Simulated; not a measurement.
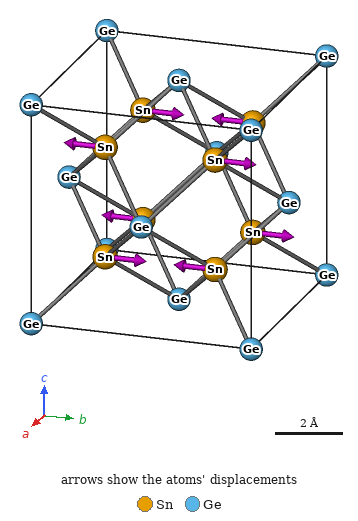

The lowest optical mode of solid Sn₂Ge (a generated structure), space group Fm-3m (No. 225), at the zone centre. Displacements are drawn as purple arrows; their common scale and sign are arbitrary. Style: ball-and-stick. Shown: the conventional cell (4 times the calculation's cell), from a free direction. Lengths and directions refer to the drawn axes.

Computed with an electronic-structure code, DFT PBE, scalar-relativistic, plane waves, PAW. (plane-wave cutoff 420 eV; k-point mesh 12 × 12 × 12; occupations fermi dirac; smearing width 0.15 eV; no spin polarisation)

The frequencies depend somewhat on the k-mesh and the smearing.

**Is this crystal at a minimum with respect to the drawn distortion?**

Yes: this softest mode has a real frequency, and so have all others here. That speaks for this wave vector alone: the rest of the zone isn't judged here. This is the T₂g mode (triply degenerate; one member of the set is drawn) at 2.48 THz, the lowest optical level, Raman-active by symmetry. The Ge atoms stay at rest; atoms of one kind move against one another, with no net shift of their sublattice.

Run time: the PBE phonon run behind this took 39 min of wall time on 2 threads of virtual AMD Turin (Zen 5), with a peak memory of 5.7 GiB. Launch command: `dft run input.yaml --threads 2 --pin off --max-ram 6144MiB --backend cpu --events-out ev --progress --plain --runs-dir out`. The host was shared, and the program was a development build.
